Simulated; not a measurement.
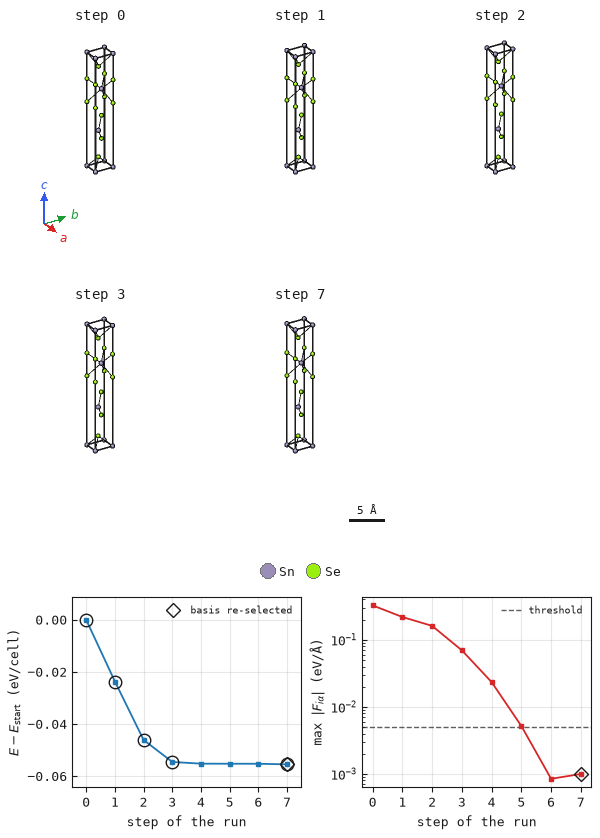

Frames of a relaxation of solid SnSe$_{2}$ (built on the 3R (MoS2) bulk type), marked on the history of the run. A ball-and-stick model of the conventional cell (3 times the calculation's cell), seen slightly off an axis. Lengths and directions refer to the drawn axes.

Method: DFT, r2SCAN+rVV10, plane waves, PAW. Settings: plane-wave cutoff 500 eV; k-point mesh 8 × 8 × 8; occupations fermi dirac; smearing width 0.02 eV; no spin polarisation; cell and atoms relaxed; force threshold 0.005 eV/Å.

Q: What happens along the run?

A: The atom that moves furthest relative to the cell is a Se atom (0.14 Å along +c). By element the largest moves are Se 0.14 Å, Sn 0.01 Å. Cell: a = b 3.854 → 3.790 Å (−1.7 %), c 16.961 → 18.081 Å (+6.6 %). Volume +3.1 %. Among the contacts that change: Se–Sn 2.834 → 2.779 Å, Se–Sn 2.804 → 2.772 Å. The space group stays R3m (No. 160). After 6 accepted moves (7 points after the start) the energy has fallen by 55.4 meV per cell of the calculation. Largest force component: 0.33 eV/Å at the start, 0.001 eV/Å at the end. Pressure: 0.05 GPa at the start and 0.00 GPa at the end. The SCF was repeated once at an unchanged geometry on a basis and grid sized afresh for the cell, which shifted the energy by 0.2 meV per cell of the calculation at most. The run took 2.8 min on 2 threads of Arm Neoverse V1, on a shared host, peak memory 0.66 GiB. Energy changes below include the shifts from bases selected anew. From step 0 to 1: Se atoms move most (0.07 Å), volume +1.5 %, energy −23.7 meV per cell of the calculation. From step 1 to 2: a Se atom moves most (0.03 Å), volume +0.5 %, energy −22.4 meV per cell of the calculation. From step 2 to 3: a Se atom moves most (0.02 Å), volume +0.5 %, energy −8.4 meV per cell of the calculation. From step 3 to 7: volume +0.6 %, energy −0.9 meV per cell of the calculation.

```csv
step,"E − E(0), meV/atom","largest force component, eV/Å","pressure, GPa","volume, Å³/atom",note
0,0.00,0.3258,0.05,24.237,
1,-7.89,0.2188,0.39,24.599,
2,-15.36,0.1613,0.31,24.724,
3,-18.18,0.0696,0.11,24.842,
4,-18.39,0.0234,0.09,24.973,
5,-18.40,0.0052,-0.05,25.006,
6,-18.41,0.0008,0.00,24.991,
7,-18.48,0.0010,0.00,24.991,"same geometry, new basis"
```
